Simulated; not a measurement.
Ir (P6/mmm, No. 191): coordinates from a relaxation with DFT, revPBE, plane waves (420 eV) with PAW, scalar-relativistic; the starting structure was generated, so it need not be a known form of this composition.

```
Ir
1.0
     4.39192    0.00000    0.00000
    -2.19596    3.80351    0.00000
     0.00000    0.00000    2.71331
Ir
3
Direct
  0.00000 0.00000 0.00000
  0.33333 0.66667 0.50000
  0.66667 0.33333 0.50000
```

> What will a map of the projected electrostatic potential along [210] show? Computed as the sum of neutral-atom potentials (tabulated electron scattering factors, B = 0.3 Å²) projected along the beam and smoothed by 0.25 Å; brighter is more positive. The display is stretched by a gamma of 0.7; percentages refer to the linear signal.

The columns repeat on a rectangular net of 2.20 × 2.71 Å (plane group p2mm). The brightest columns hold 2 Ir per repeat; in falling brightness follow 1 Ir (about 50 %). Brightness is counted from the darkest point of the image. The closest visible columns (Ir and Ir) are 1.36 Å apart in projection. Along the beam the structure repeats every 7.61 Å (by the cell; the image doesn't show it).

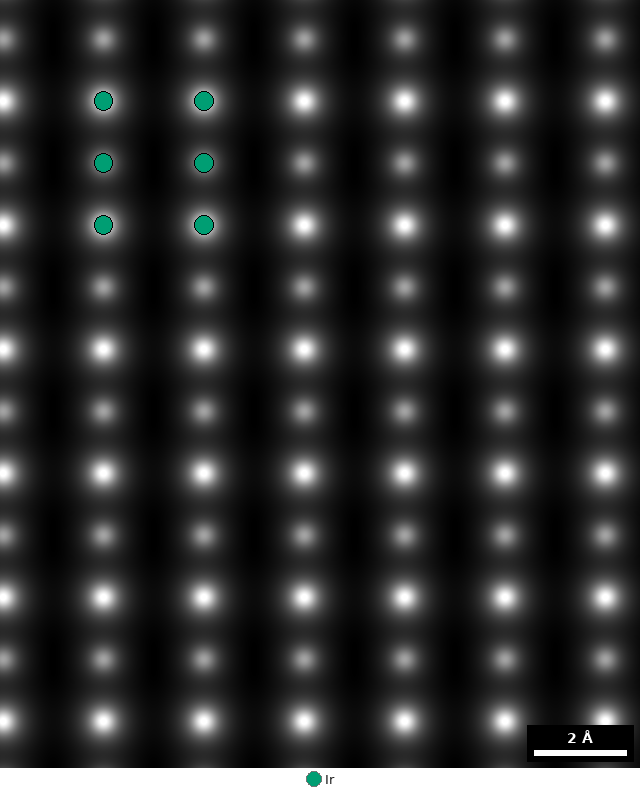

The simulated image, with the columns of the model marked in one corner.

> What mean inner potential do neutral atoms give for this crystal?

About 37 V (the sum of the forward scattering factors over the cell volume; bonding usually lowers the true value).

Run time: the revPBE relaxation behind this (3 atoms in its input) took 24 s of wall time on 2 threads (processor not recorded). The program was a development build.
